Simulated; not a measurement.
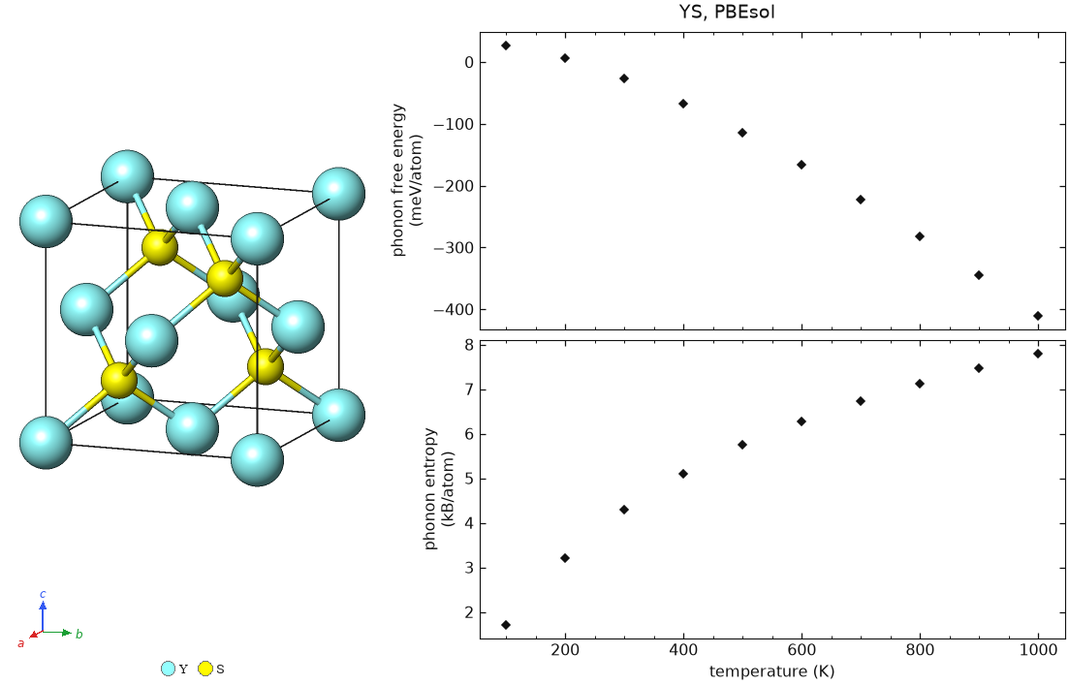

The figure shows the phonon free energy and phonon entropy against temperature for YS, space group F-43m (No. 216) (cell built by us, not taken from a database). The conventional cell is drawn beside the plot.

Cell as given: a = 4.275 Å, b = 4.275 Å, c = 4.275 Å, α = 60.00°, β = 60.00°, γ = 60.00°; 2 atoms.

Calculation: plane-wave density functional theory, PAW datasets, Gaussian smearing 0.15 eV: harmonic lattice thermodynamics at fixed volume from displacements in the supercell given; kB is Boltzmann's constant. Level: PBEsol, no spin polarisation.

| setting | value |
| --- | --- |
| PAW set | soft_2 |
| wave cutoff | 420 eV |
| k mesh of unit cell | 10×10×10 |
| supercell | (2, 2, 2) |

Q: Read off the course of the phonon free energy.

A: It falls from 27 meV/atom at temperature 100 K to −411 meV/atom at 1000 K.

Q: How does the phonon entropy vary with temperature?

A: It rises from 1.716 kB/atom at temperature 100 K to 7.790 kB/atom at 1000 K.

Q: What does the calculation give for the zero point phonon energy?

A: 34 meV/atom.

Limits of the calculation: a metal or a gap under 0.1 eV, low and unstable modes depend on mesh and smearing.

Timing: the PBEsol phonon run behind this took 55 s on 4 threads of Arm Neoverse V1, with a peak memory of 1.6 GiB. The command was `dft run input.yaml --threads 4 --pin off --max-ram 8192MiB --backend cpu --events-out ev --progress --plain --runs-dir out`. The host was shared with other jobs. The program was a development build.
